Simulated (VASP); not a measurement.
Geometry relaxation of GeH (part 1 of 5)

GeH (P-3m1, 4 atoms in the cell), computed with Kohn-Sham DFT of a periodic cell, PBE with MBD, VASP PAW PBE potentials, recommended, no spin polarisation (VASP 6.6.1).

The run did not end well.

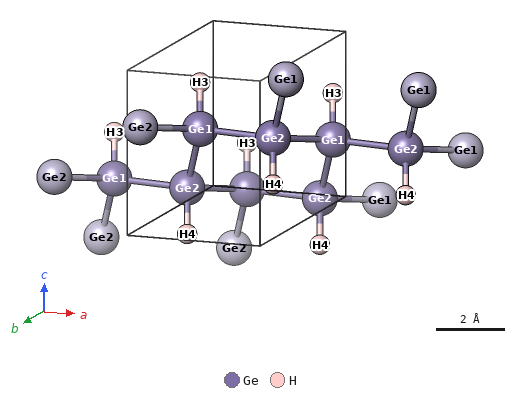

The input geometry (ball-and-stick view of the cell of the calculation, repeated 2 × 2 × 1, seen at an oblique angle; neighbours outside the cell are drawn fainter; atoms are numbered from 1 in the order of the input). Near neighbours in the crystal (not all of them lie inside the picture): Ge has 3 Ge at 2.41 Å and 1 H at 1.56 Å; H has 1 Ge at 1.56 Å.

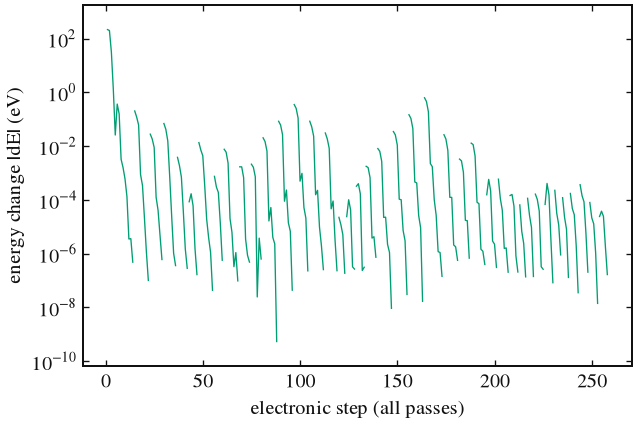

Convergence of the self-consistent field: energy change |dE| against the electronic step. Each stretch between dotted lines is the SCF of one geometry step of a relaxation. The 40 ionic steps take 4 to 14 electronic steps each. The density is held fixed in the first few steps, and dE rises again when its update begins.

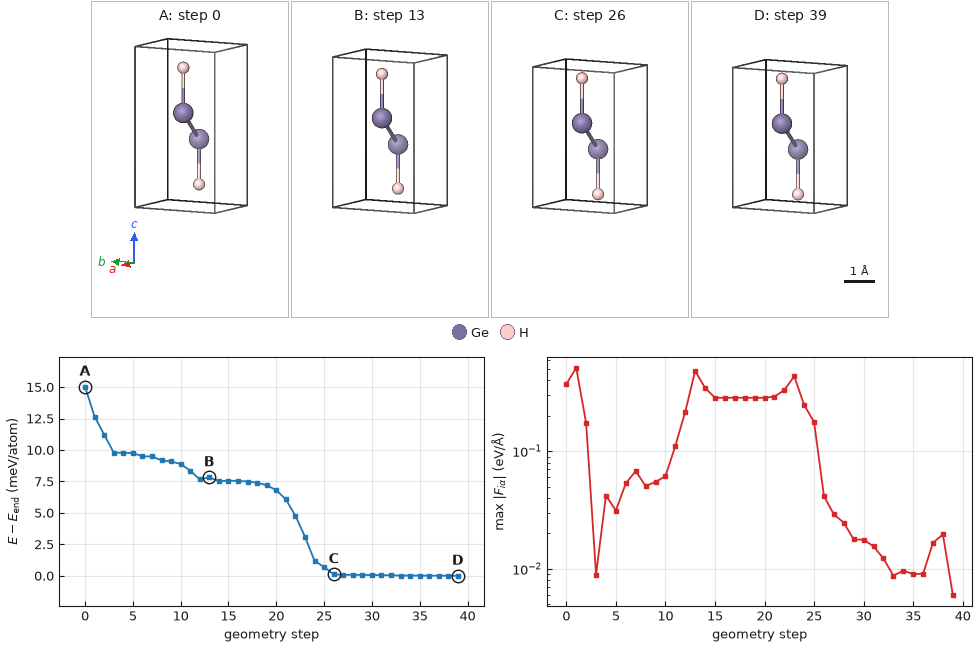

Frames of the relaxation (ball-and-stick view of the cell of the calculation, seen at an oblique angle) above the curves, on which the letters mark them (steps are counted from 0).

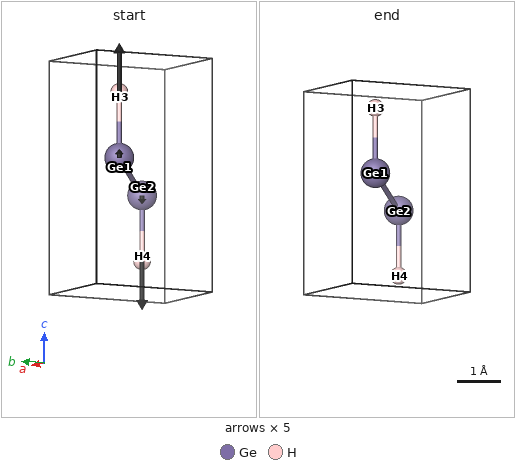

Before (left) and after (right) the relaxation, at one scale (ball-and-stick view of the cell of the calculation, seen at an oblique angle). The black arrows give the displacements (without the part carried along by the change of the cell), magnified 5 times. The relaxation stopped without meeting its thresholds, so the last structure isn't shown to be converged. The energy falls by 15.0 meV per atom in 39 geometry steps. The largest force component goes from 0.37 to 0.006 eV/Å. The largest moves relative to the cell, 0.23 Å, are those of H3 and H4. Largest moves by element: H 0.23 Å, Ge 0.04 Å. The drawn cell changes as follows: a = b 3.970 → 4.053 Å (+2.1 %), c 5.540 → 4.816 Å (−13.1 %); the volume changes by −9.4 %. Among the contacts that change: Ge1–Ge2 2.409 → 2.451 Å, Ge1–H3 1.560 → 1.547 Å. The space group stays P-3m1 (No. 164). (Atoms are counted from 1 in the order of the input.)

The input and output of the run follow.

**INCAR**
```
PREC = Accurate
ENCUT = 600
EDIFF = 1E-6
ISMEAR = 0
SIGMA = 0.05
LREAL = F
LASPH = T
NELM = 80
ALGO = Normal
ISIF = 3
LWAVE = F
LCHARG = F
GGA = PE
IVDW = 202
IBRION = 2
NSW = 40
EDIFFG = -0.005
```

**KPOINTS**
```
Automatic mesh
0
Gamma
  9 9 6
```

**POSCAR**
```
GeH
1.0
    3.9700000000      0.0000000000      0.0000000000
   -1.9850000000      3.4381208530      0.0000000000
    0.0000000000      0.0000000000      5.5400000000
Ge H
2 2
Direct
    0.3333333333      0.6666666667      0.5667870036
    0.6666666667      0.3333333333      0.4332129964
    0.3333333333      0.6666666667      0.8483754513
    0.6666666667      0.3333333333      0.1516245487
```

Launched with:
```bash
cat potpaw_PBE.64/Ge_d/POTCAR potpaw_PBE.64/H/POTCAR > POTCAR
mpirun -np 1 vasp_std > vasp.out
```

**OSZICAR**
```
N       E                     dE             d eps       ncg     rms          rms(c)
DAV:   1     0.217463660928E+03    0.21746E+03   -0.17615E+04  2436   0.382E+03
DAV:   2     0.169241603990E+02   -0.20054E+03   -0.19496E+03  2356   0.637E+02
DAV:   3    -0.145965453673E+02   -0.31521E+02   -0.31125E+02  2660   0.177E+02
DAV:   4    -0.158721477926E+02   -0.12756E+01   -0.12734E+01  2799   0.399E+01
DAV:   5    -0.158981884307E+02   -0.26041E-01   -0.26038E-01  2755   0.619E+00    0.525E+00
DAV:   6    -0.155289886665E+02    0.36920E+00   -0.18384E-01  2761   0.371E+00    0.295E+00
DAV:   7    -0.153710327395E+02    0.15796E+00   -0.40257E-01  2449   0.411E+00    0.409E-01
DAV:   8    -0.153742986469E+02   -0.32659E-02   -0.49334E-02  2725   0.246E+00    0.179E-01
DAV:   9    -0.153758961671E+02   -0.15975E-02   -0.52751E-03  2565   0.607E-01    0.957E-02
DAV:  10    -0.153765084531E+02   -0.61229E-03   -0.49722E-04  2881   0.207E-01    0.361E-02
DAV:  11    -0.153766422686E+02   -0.13382E-03   -0.24156E-04  2481   0.137E-01    0.123E-02
DAV:  12    -0.153766458071E+02   -0.35385E-05   -0.24745E-05  2657   0.466E-02    0.719E-03
DAV:  13    -0.153766494403E+02   -0.36332E-05   -0.69200E-06  2017   0.201E-02    0.136E-03
DAV:  14    -0.153766499253E+02   -0.48501E-06   -0.16847E-06  2162   0.983E-03
   1 F= -.15808654E+02 E0= -.15808654E+02  d E =-.158087E+02
       N       E                     dE             d eps       ncg     rms          rms(c)
DAV:   1    -0.155810398874E+02   -0.20439E+00   -0.65897E+00  3587   0.365E+01    0.263E+00
DAV:   2    -0.154602379546E+02    0.12080E+00   -0.38527E-01  2969   0.106E+01    0.148E+00
DAV:   3    -0.153988555194E+02    0.61382E-01   -0.11692E-01  3142   0.618E+00    0.260E-01
DAV:   4    -0.153997369752E+02   -0.88146E-03   -0.28582E-02  2546   0.235E+00    0.162E-01
DAV:   5    -0.153993933380E+02    0.34364E-03   -0.16140E-03  3153   0.658E-01    0.424E-02
DAV:   6    -0.153994146329E+02   -0.21295E-04   -0.24852E-04  2695   0.169E-01    0.220E-02
DAV:   7    -0.153994134643E+02    0.11685E-05   -0.16138E-05  2824   0.694E-02    0.716E-03
DAV:   8    -0.153994135656E+02   -0.10132E-06   -0.53608E-06  2543   0.427E-02
   2 F= -.15818136E+02 E0= -.15818136E+02  d E =-.948273E-02
       N       E                     dE             d eps       ncg     rms          rms(c)
DAV:   1    -0.154274416550E+02   -0.28028E-01   -0.94850E-01  3565   0.124E+01    0.103E+00
DAV:   2    -0.154089713306E+02    0.18470E-01   -0.56359E-02  2991   0.424E+00    0.578E-01
DAV:   3    -0.153999478528E+02    0.90235E-02   -0.18285E-02  3140   0.239E+00    0.106E-01
DAV:   4    -0.154000742628E+02   -0.12641E-03   -0.45157E-03  2539   0.981E-01    0.650E-02
DAV:   5    -0.154000328043E+02    0.41458E-04   -0.21123E-04  3105   0.223E-01    0.157E-02
DAV:   6    -0.154000377194E+02   -0.49151E-05   -0.38205E-05  2479   0.772E-02    0.855E-03
DAV:   7    -0.154000383270E+02   -0.60763E-06   -0.29069E-06  2243   0.169E-02
   3 F= -.15823849E+02 E0= -.15823849E+02  d E =-.151951E-01
       N       E                     dE             d eps       ncg     rms          rms(c)
DAV:   1    -0.154699052699E+02   -0.69868E-01   -0.11059E+00  3108   0.205E+01    0.152E+00
DAV:   2    -0.154275090000E+02    0.42396E-01   -0.12438E-01  3055   0.633E+00    0.777E-01
DAV:   3    -0.154117802716E+02    0.15729E-01   -0.31880E-02  3149   0.304E+00    0.179E-01
DAV:   4    -0.154110652528E+02    0.71502E-03   -0.58799E-03  2937   0.128E+00    0.763E-02
DAV:   5    -0.154110400705E+02    0.25182E-04   -0.29705E-04  3109   0.230E-01    0.331E-02
DAV:   6    -0.154110390250E+02    0.10455E-05   -0.43660E-05  3006   0.110E-01    0.606E-03
DAV:   7    -0.154110386632E+02    0.36184E-06   -0.45921E-06  2405   0.226E-02
   4 F= -.15829585E+02 E0= -.15829585E+02  d E =-.573627E-02
       N       E                     dE             d eps       ncg     rms          rms(c)
DAV:   1    -0.154148860668E+02   -0.38470E-02   -0.48645E-02  3132   0.421E+00    0.323E-01
DAV:   2    -0.154129861167E+02    0.19000E-02   -0.55417E-03  3069   0.135E+00    0.164E-01
DAV:   3    -0.154122835536E+02    0.70256E-03   -0.13951E-03  3143   0.637E-01    0.387E-02
DAV:   4    -0.154122472937E+02    0.36260E-04   -0.26253E-04  2949   0.271E-01    0.158E-02
DAV:   5    -0.154122457764E+02    0.15173E-05   -0.13352E-05  3006   0.498E-02    0.672E-03
DAV:   6    -0.154122454900E+02    0.28637E-06   -0.17827E-06  1535   0.233E-02
   5 F= -.15829687E+02 E0= -.15829687E+02  d E =-.583856E-02
       N       E                     dE             d eps       ncg     rms          rms(c)
DAV:   1    -0.154121600557E+02    0.85721E-04   -0.42854E-03  3132   0.124E+00    0.963E-02
DAV:   2    -0.154119896989E+02    0.17036E-03   -0.48514E-04  3074   0.399E-01    0.490E-02
DAV:   3    -0.154119284290E+02    0.61270E-04   -0.12226E-04  3146   0.188E-01    0.116E-02
DAV:   4    -0.154119268930E+02    0.15360E-05   -0.23018E-05  2979   0.801E-02    0.474E-03
DAV:   5    -0.154119270604E+02   -0.16736E-06   -0.87083E-07  1235   0.146E-02
   6 F= -.15829695E+02 E0= -.15829695E+02  d E =-.584646E-02
       N       E                     dE             d eps       ncg     rms          rms(c)
DAV:   1    -0.154255400545E+02   -0.13613E-01   -0.20505E-01  3105   0.487E+00    0.618E-01
DAV:   2    -0.154183998588E+02    0.71402E-02   -0.16828E-02  2719   0.260E+00    0.379E-01
DAV:   3    -0.154139962435E+02    0.44036E-02   -0.97368E-03  3049   0.172E+00    0.626E-02
DAV:   4    -0.154143244817E+02   -0.32824E-03   -0.39360E-03  2467   0.819E-01    0.434E-02
DAV:   5    -0.154143056113E+02    0.18870E-04   -0.17593E-04  2708   0.158E-01    0.146E-02
DAV:   6    -0.154143095678E+02   -0.39564E-05   -0.36680E-05  2486   0.751E-02    0.576E-03
DAV:   7    -0.154143106940E+02   -0.11263E-05   -0.31761E-06  2045   0.340E-02    0.128E-03
DAV:   8    -0.154143106505E+02    0.43589E-07   -0.57980E-07  1244   0.153E-02
   7 F= -.15830801E+02 E0= -.15830801E+02  d E =-.110571E-02
       N       E                     dE             d eps       ncg     rms          rms(c)
DAV:   1    -0.154150657182E+02   -0.75502E-03   -0.87582E-03  2857   0.101E+00    0.128E-01
DAV:   2    -0.154147636915E+02    0.30203E-03   -0.77651E-04  2719   0.562E-01    0.787E-02
DAV:   3    -0.154145732189E+02    0.19047E-03   -0.42436E-04  3243   0.356E-01    0.130E-02
DAV:   4    -0.154145871022E+02   -0.13883E-04   -0.16413E-04  2467   0.167E-01    0.904E-03
DAV:   5    -0.154145865305E+02    0.57169E-06   -0.72325E-06  2323   0.317E-02
   8 F= -.15830802E+02 E0= -.15830802E+02  d E =-.110675E-02
       N       E                     dE             d eps       ncg     rms          rms(c)
DAV:   1    -0.154222800474E+02   -0.76929E-02   -0.25568E-01  3577   0.667E+00    0.509E-01
DAV:   2    -0.154162914174E+02    0.59886E-02   -0.13272E-02  3095   0.210E+00    0.285E-01
DAV:   3    -0.154139311871E+02    0.23602E-02   -0.68379E-03  3179   0.138E+00    0.640E-02
DAV:   4    -0.154139109351E+02    0.20252E-04   -0.12990E-03  2559   0.542E-01    0.433E-02
DAV:   5    -0.154139046873E+02    0.62478E-05   -0.74725E-05  3139   0.107E-01    0.160E-02
DAV:   6    -0.154139050166E+02   -0.32930E-06   -0.12257E-05  2969   0.676E-02    0.604E-03
DAV:   7    -0.154139061206E+02   -0.11040E-05   -0.25877E-06  1976   0.287E-02    0.166E-03
DAV:   8    -0.154139062181E+02   -0.97521E-07   -0.31552E-07  1370   0.618E-03
   9 F= -.15832059E+02 E0= -.15832059E+02  d E =-.125732E-02
       N       E                     dE             d eps       ncg     rms          rms(c)
DAV:   1    -0.154156124676E+02   -0.17063E-02   -0.73248E-02  3548   0.360E+00    0.272E-01
DAV:   2    -0.154139058251E+02    0.17066E-02   -0.39156E-03  3095   0.114E+00    0.153E-01
DAV:   3    -0.154132293635E+02    0.67646E-03   -0.19591E-03  3179   0.736E-01    0.341E-02
DAV:   4    -0.154132258054E+02    0.35582E-05   -0.37113E-04  2556   0.287E-01    0.233E-02
DAV:   5    -0.154132249317E+02    0.87362E-06   -0.21448E-05  3135   0.575E-02    0.840E-03
DAV:   6    -0.154132254194E+02   -0.48770E-06   -0.34571E-06  2328   0.359E-02
  10 F= -.15832417E+02 E0= -.15832417E+02  d E =-.161470E-02
       N       E                     dE             d eps       ncg     rms          rms(c)
DAV:   1    -0.154153695774E+02   -0.21446E-02   -0.61177E-02  3053   0.360E+00    0.287E-01
DAV:   2    -0.154137218988E+02    0.16477E-02   -0.64155E-03  3053   0.136E+00    0.158E-01
DAV:   3    -0.154129956305E+02    0.72627E-03   -0.18677E-03  3167   0.725E-01    0.338E-02
DAV:   4    -0.154129956552E+02   -0.24690E-07   -0.35474E-04  2594   0.240E-01    0.242E-02
DAV:   5    -0.154129918493E+02    0.38059E-05   -0.30320E-05  3307   0.864E-02    0.602E-03
DAV:   6    -0.154129924850E+02   -0.63572E-06   -0.40702E-06  2318   0.255E-02
  11 F= -.15833206E+02 E0= -.15833206E+02  d E =-.789174E-03
       N       E                     dE             d eps       ncg     rms          rms(c)
DAV:   1    -0.154335311137E+02   -0.20539E-01   -0.54799E-01  3056   0.107E+01    0.864E-01
DAV:   2    -0.154185955169E+02    0.14936E-01   -0.56916E-02  3047   0.405E+00    0.475E-01
DAV:   3    -0.154120112057E+02    0.65843E-02   -0.16801E-02  3167   0.220E+00    0.101E-01
DAV:   4    -0.154119946287E+02    0.16577E-04   -0.32330E-03  2588   0.726E-01    0.728E-02
DAV:   5    -0.154119421800E+02    0.52449E-04   -0.27737E-04  3310   0.262E-01    0.182E-02
DAV:   6    -0.154119462340E+02   -0.40540E-05   -0.37689E-05  2491   0.772E-02    0.913E-03
DAV:   7    -0.154119485453E+02   -0.23113E-05   -0.49280E-06  2544   0.383E-02    0.187E-03
DAV:   8    -0.154119485458E+02   -0.54115E-09   -0.32926E-07  1265   0.955E-03
  12 F= -.15835323E+02 E0= -.15835323E+02  d E =-.290671E-02
       N       E                     dE             d eps       ncg     rms          rms(c)
DAV:   1    -0.154965052830E+02   -0.84557E-01   -0.21912E+00  3064   0.210E+01    0.175E+00
DAV:   2    -0.154353149878E+02    0.61190E-01   -0.22446E-01  3047   0.802E+00    0.964E-01
DAV:   3    -0.154084476887E+02    0.26867E-01   -0.68171E-02  3170   0.451E+00    0.204E-01
DAV:   4    -0.154083579869E+02    0.89702E-04   -0.13192E-02  2585   0.147E+00    0.148E-01
DAV:   5    -0.154081236171E+02    0.23437E-03   -0.11743E-03  3343   0.553E-01    0.377E-02
DAV:   6    -0.154081377577E+02   -0.14141E-04   -0.15991E-04  2491   0.158E-01    0.185E-02
DAV:   7    -0.154081446068E+02   -0.68491E-05   -0.20775E-05  2676   0.810E-02    0.385E-03
DAV:   8    -0.154081446509E+02   -0.44092E-07   -0.13882E-06  1773   0.196E-02
  13 F= -.15838138E+02 E0= -.15838138E+02  d E =-.572166E-02
       N       E                     dE             d eps       ncg     rms          rms(c)
DAV:   1    -0.157621266057E+02   -0.35398E+00   -0.87625E+00  3056   0.410E+01    0.357E+00
DAV:   2    -0.155061085092E+02    0.25602E+00   -0.88872E-01  3050   0.157E+01    0.198E+00
DAV:   3    -0.153942804219E+02    0.11183E+00   -0.27051E-01  3170   0.897E+00    0.416E-01
DAV:   4    -0.153937803424E+02    0.50008E-03   -0.51882E-02  2586   0.290E+00    0.307E-01
DAV:   5    -0.153928000855E+02    0.98026E-03   -0.49739E-03  3269   0.116E+00    0.777E-02
DAV:   6    -0.153928525769E+02   -0.52491E-04   -0.70272E-04  2492   0.345E-01    0.382E-02
DAV:   7    -0.153928736406E+02   -0.21064E-04   -0.92231E-05  2746   0.178E-01    0.870E-03
DAV:   8    -0.153928734104E+02    0.23019E-06   -0.76356E-06  3026   0.449E-02
  14 F= -.15837451E+02 E0= -.15837451E+02  d E =-.503410E-02
       N       E                     dE             d eps       ncg     rms          rms(c)
DAV:   1    -0.154778410760E+02   -0.84967E-01   -0.19761E+00  3053   0.216E+01    0.163E+00
DAV:   2    -0.154249436938E+02    0.52897E-01   -0.21715E-01  3050   0.756E+00    0.893E-01
DAV:   3    -0.154013494546E+02    0.23594E-01   -0.58900E-02  3197   0.408E+00    0.195E-01
DAV:   4    -0.154011928865E+02    0.15657E-03   -0.10787E-02  2589   0.131E+00    0.135E-01
DAV:   5    -0.154009649210E+02    0.22797E-03   -0.96678E-04  3268   0.493E-01    0.341E-02
DAV:   6    -0.154009747366E+02   -0.98156E-05   -0.13056E-04  2533   0.152E-01    0.178E-02
DAV:   7    -0.154009767162E+02   -0.19795E-05   -0.17559E-05  2644   0.732E-02    0.379E-03
DAV:   8    -0.154009769726E+02   -0.25642E-06   -0.12523E-06  1676   0.192E-02
  15 F= -.15838654E+02 E0= -.15838654E+02  d E =-.623759E-02
       N       E                     dE             d eps       ncg     rms          rms(c)
DAV:   1    -0.154319707825E+02   -0.30994E-01   -0.69591E-01  3056   0.126E+01    0.970E-01
DAV:   2    -0.154132427152E+02    0.18728E-01   -0.74973E-02  3053   0.455E+00    0.532E-01
DAV:   3    -0.154049468466E+02    0.82959E-02   -0.21606E-02  3181   0.244E+00    0.115E-01
DAV:   4    -0.154048999128E+02    0.46934E-04   -0.40090E-03  2583   0.805E-01    0.820E-02
DAV:   5    -0.154048085310E+02    0.91382E-04   -0.34415E-04  3315   0.292E-01    0.208E-02
DAV:   6    -0.154048117592E+02   -0.32282E-05   -0.43779E-05  2406   0.817E-02    0.102E-02
DAV:   7    -0.154048119925E+02   -0.23337E-06   -0.55626E-06  2615   0.399E-02
  16 F= -.15838519E+02 E0= -.15838519E+02  d E =-.610271E-02
       N       E                     dE             d eps       ncg     rms          rms(c)
DAV:   1    -0.154047891758E+02    0.22583E-04   -0.40870E-04  3044   0.305E-01    0.234E-02
DAV:   2    -0.154047770940E+02    0.12082E-04   -0.41207E-05  3065   0.110E-01    0.129E-02
DAV:   3    -0.154047719550E+02    0.51390E-05   -0.13551E-05  3170   0.609E-02    0.283E-03
DAV:   4    -0.154047721428E+02   -0.18784E-06   -0.22252E-06  1727   0.201E-02
  17 F= -.15838586E+02 E0= -.15838586E+02  d E =-.668970E-04
       N       E                     dE             d eps       ncg     rms          rms(c)
DAV:   1    -0.154047959412E+02   -0.23986E-04   -0.35468E-03  3044   0.890E-01    0.694E-02
DAV:   2    -0.154046940384E+02    0.10190E-03   -0.35778E-04  3047   0.326E-01    0.381E-02
DAV:   3    -0.154046511889E+02    0.42850E-04   -0.11431E-04  3170   0.179E-01    0.839E-03
DAV:   4    -0.154046515145E+02   -0.32560E-06   -0.20023E-05  2591   0.589E-02    0.615E-03
DAV:   5    -0.154046517830E+02   -0.26858E-06   -0.13098E-06  1216   0.211E-02
  18 F= -.15838787E+02 E0= -.15838787E+02  d E =-.268205E-03
       N       E                     dE             d eps       ncg     rms          rms(c)
DAV:   1    -0.154049771794E+02   -0.32566E-03   -0.14081E-02  3047   0.177E+00    0.139E-01
DAV:   2    -0.154045746868E+02    0.40249E-03   -0.14170E-03  3044   0.652E-01    0.762E-02
DAV:   3    -0.154044053248E+02    0.16936E-03   -0.45241E-04  3173   0.358E-01    0.167E-02
DAV:   4    -0.154044050873E+02    0.23748E-06   -0.79160E-05  2597   0.118E-01    0.122E-02
DAV:   5    -0.154044047728E+02    0.31454E-06   -0.66675E-06  3030   0.418E-02
  19 F= -.15839169E+02 E0= -.15839169E+02  d E =-.649894E-03
```

The VASP run behind this (4 atoms in its input) lasted 40 min of wall time on one MPI rank of Intel Xeon Platinum 8259CL (Skylake/Cascade Lake). The host was shared with other jobs, which can slow a run.
